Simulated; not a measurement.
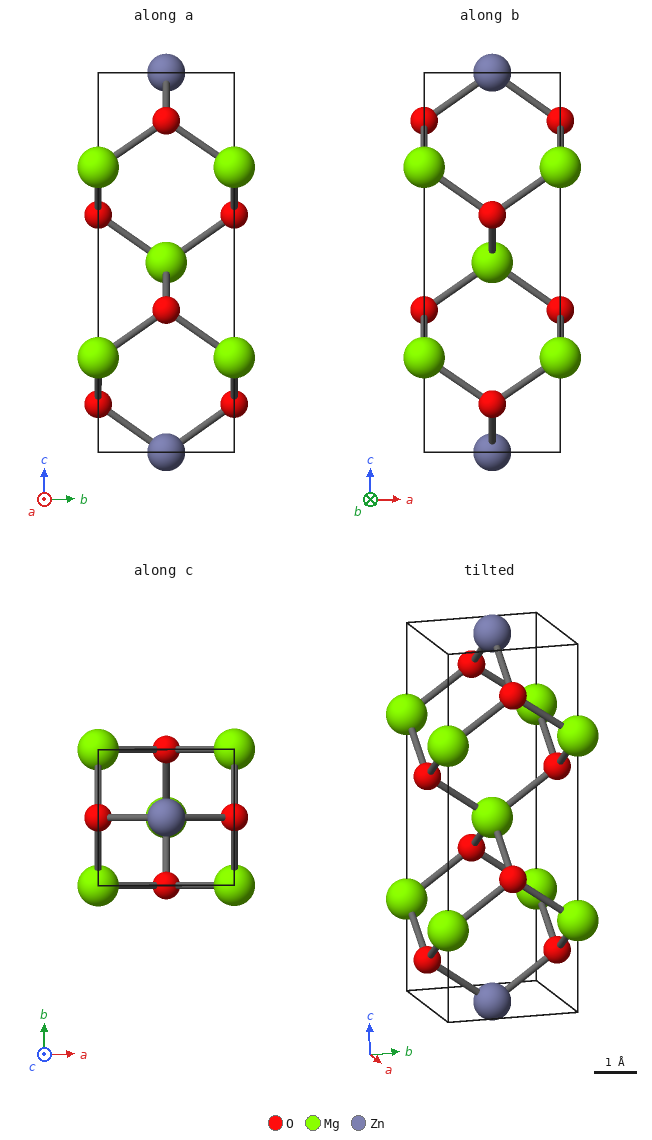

An orthographic ball-and-stick view of the structure, along the a axis, along the b axis, along the c axis and slightly off an axis. The unit cell is drawn as a box.

Lattice parameters: a = 3.279 Å, b = 3.275 Å, c = 9.138 Å, α = 89.94°, β = 90.01°, γ = 89.83°. Put a along x and b in the xy plane.

Transcribe the picture into a POSCAR file, with free fractional coordinates to two decimals.

Answer.
```
O Mg Zn
1.0
     3.279    0.000    0.000
     0.010    3.275    0.000
    -0.002    0.009    9.138
O Mg Zn
4 3 1
Direct
  0.50 0.00 0.13
  0.50 0.00 0.63
  0.00 0.50 0.37
  0.00 0.50 0.87
  0.00 0.00 0.75
  0.00 0.00 0.25
  0.50 0.50 0.50
  0.50 0.50 0.00
```

Starting structure: a structure type filled with these elements by a generator (whether the compound takes this form wasn't checked). A relaxation with the program, DFT PBE, scalar-relativistic, plane waves, PAW gave the geometry drawn.

Timing: the PBE cell relaxation behind this (8 atoms in its input) took 25 s of wall time on one thread of Intel Xeon 6975P-C (Granite Rapids), with a peak memory of 0.38 GiB. The host was shared, so the time is rough. The program was a development build.
